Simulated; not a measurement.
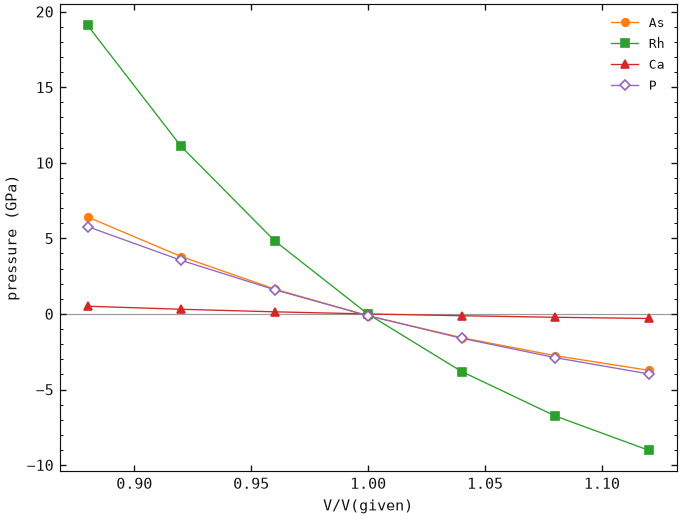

The plot gives the computed pressure against V/V(given), with one curve for each element, for As, Ca, P and Rh (all in space group Fd-3m (No. 227)).

Method: plane-wave DFT, scalar-relativistic PAW made under PBE with cores redone for the functional, no dispersion; the given relaxed cell is scaled uniformly, energy at zero smearing counts from the unscaled cell, pressure at the given Fermi-Dirac smearing is positive in compression. Level: BLYP, no spin polarisation.

wave cutoff 420 eV; smearing width 0.1 eV.

Settings that differ: As: k mesh 10×10×10; Rh: k mesh 11×11×11; Ca: k mesh 7×7×7; P: k mesh 11×11×11; V(given) differs: As 30.72 Å³/atom, Rh 22.14 Å³/atom, Ca 92.14 Å³/atom, P 23.33 Å³/atom.

> For As: how does the pressure vary with V/V(given)?

It falls from 6.42 GPa at V/V(given) 0.88 to −3.73 GPa at 1.12, and changes sign near 1.00.

> For Rh: read off the course of the pressure.

It falls from 19.10 GPa at V/V(given) 0.88 to −9.02 GPa at 1.12, and changes sign near 1.00.

The computed values:

As:
```
V/V(given)  pressure (GPa)
      0.88            6.42
      0.92            3.80
      0.96            1.65
      1.00           -0.12
      1.04           -1.57
      1.08           -2.76
      1.12           -3.73
```

Rh:
```
V/V(given)  pressure (GPa)
      0.88           19.10
      0.92           11.09
      0.96            4.84
      1.00           -0.02
      1.04           -3.81
      1.08           -6.75
      1.12           -9.02
```

Ca:
```
V/V(given)  pressure (GPa)
      0.88            0.51
      0.92            0.31
      0.96            0.14
      1.00            0.00
      1.04           -0.12
      1.08           -0.22
      1.12           -0.30
```

P:
```
V/V(given)  pressure (GPa)
      0.88            5.78
      0.92            3.55
      0.96            1.60
      1.00           -0.12
      1.04           -1.61
      1.08           -2.89
      1.12           -3.97
```

Run times: 28 timed runs behind this (BLYP equation of state; inputs of 2 atoms) needed 0.73 to 3.3 s of wall time each (median 1.9 s), on 2 threads of Arm Neoverse N1 or Arm Neoverse V1 (where recorded). Some hosts were shared, and the program was a development build.
